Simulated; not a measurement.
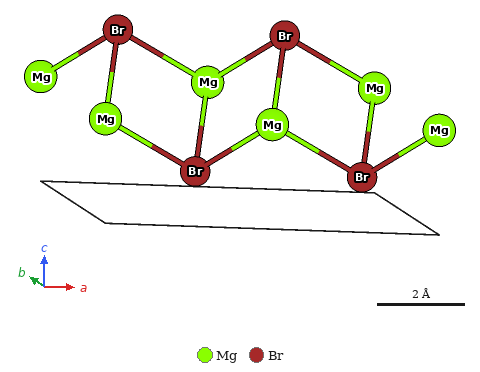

Normal modes of a free-standing layer of MgBr2 (a generated structure), at the zone centre. Style: ball-and-stick. Shown: the 2 × 1 repeat of the cell, outlined in the plane, without the vacuum, slightly off an axis.

Method: DFT PBE, scalar-relativistic, plane waves, PAW. Set-up: plane-wave cutoff 420 eV; k-point mesh 6 × 6 × 1; occupations fixed; no spin polarisation.

Frequencies are those without the non-analytic (LO–TO) term.

**List the optical modes.**

The calculation's cell holds 3 atoms, so there are 6 optical modes, in 4 levels. The optical modes span E_g + A₁g + E_u + A₂u. No level is unstable.

```csv
level,symmetry,frequency (cm⁻¹),activity
1,E_g,86,Raman-active
2,A₁g,139,Raman-active
3,E_u,190,infrared-active
4,A₂u,323,infrared-active
```

The displacement patterns (one member of each degenerate set):

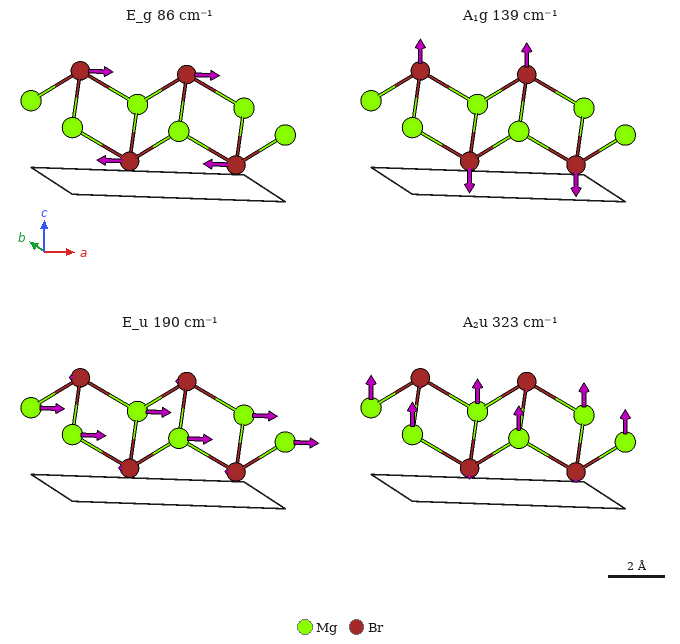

Cost: the PBE phonon run behind this took 5.9 min (wall time) on one thread of Arm Neoverse V1, with a peak memory of 0.91 GiB. The host was shared, so the time is rough. The program was a development build.
